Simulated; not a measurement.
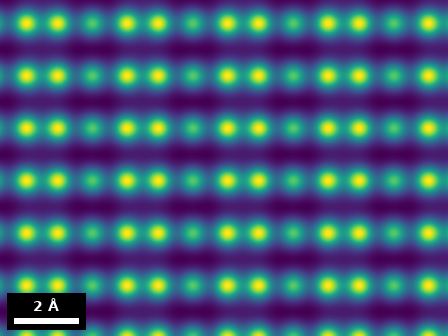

iDPC-like image of Hf2Pd. Simulated as the projected potential of neutral atoms (B = 0.8 Å²) blurred by a 0.50 Å probe, the thin-sample limit of integrated differential phase contrast.

Question: What two-dimensional lattice does the image show, and how large is its cell?

Answer: The pattern repeats on a rectangular net of 1.6 × 3.1 Å.

Question: Which plane group does this projection have?

Answer: p2mm: mirror lines in two perpendicular directions, with twofold points where they cross.

Question: How many columns does the smallest repeating cell hold, and how many levels of brightness?

Answer: 3 columns in the primitive cell of 5.1 Å², with 2 levels of brightness (about 100, 75 % of the brightest, counted from the darkest point).

The crystal is Hf2Pd (I4/mmm, No. 139) seen along [101]. Structure used: coordinates from a relaxation with DFT, PAW plane waves, pbe, spin-orbit; the starting structure was generated, so it need not be a known form of this composition.

Run time: the run behind this (3 atoms in its input) needed 2.5 min of wall time on 2 threads of Arm Neoverse V1. The command was `dft run input.yaml --threads 2 --pin off --max-ram 3584MiB --backend cpu --events-out ev --progress --plain --runs-dir out`. The host was shared with other jobs. The program was a development build.
